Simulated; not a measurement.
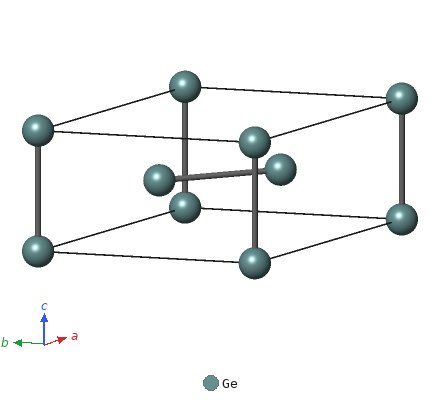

Ge (P6/mmm, No. 191): the input geometry of an electronic-structure calculation (not necessarily at equilibrium); the starting structure was generated, so it need not be a known form of this composition.

```
CELL_PARAMETERS angstrom
4.82881 0.00000 0.00000
-2.41440 4.18187 0.00000
0.00000 0.00000 2.73269
ATOMIC_POSITIONS crystal
Ge 0.00000 0.00000 0.00000
Ge 0.33333 0.66667 0.50000
Ge 0.66667 0.33333 0.50000
```

What will a projected-potential map along [100] show? Computed as the sum of neutral-atom potentials (tabulated electron scattering factors, B = 0.5 Å²) projected along the beam and smoothed by 0.25 Å; brighter is more positive. The display is stretched by a gamma of 0.6; percentages refer to the linear signal.

The columns repeat on a rectangular net of 2.73 × 4.18 Å (plane group p2mm). All columns are alike (Ge). The shortest distance between visible columns is 1.39 Å in projection. Along the beam the structure repeats every 4.83 Å (by the cell; the image doesn't show it).

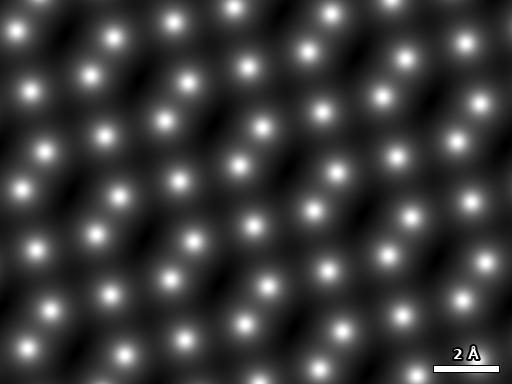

The simulated image.

What mean inner potential do neutral atoms give for this crystal?

About 19 V (the sum of the forward scattering factors over the cell volume; bonding usually lowers the true value).

Run time: the calculation behind this (3 atoms in its input) took 4 s (wall time) on 2 threads (processor not recorded). The program was a development build.
